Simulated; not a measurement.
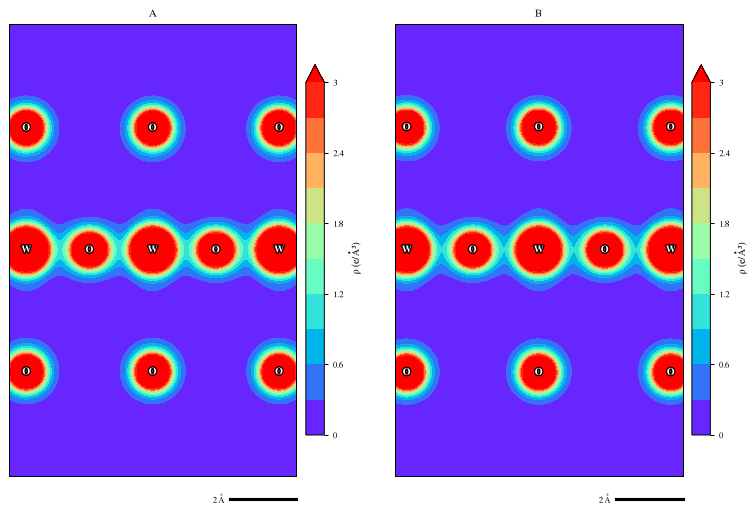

WO3. The valence pseudo-density of two cells that differ in size and shape, on the (110) plane of each (indices in the axes of the calculation cell), at one length scale and on one colour scale; one has 14.5 and the other 15.6 Å³ an atom.

All numbers below come from DFT, PBE, plane-wave PAW, default files, scalar-relativistic.

### Which panel shows the smaller cell, and what does the compression change?

Panel A is the smaller cell, by 7 % in volume. From the larger cell to the smaller, one W–O contact goes from 1.98 to 1.89 Å, and the density at its midpoint from 0.93 to 1.2 e/Å³; the pressure goes from −3.7 to 10 GPa.

Cost: of two timed runs behind this (inputs of 12 atoms), the shorter took 8.9 s of wall time and the longer 11 s, on 4 threads of Arm Neoverse V2. The hosts were shared, and the program was a development build.
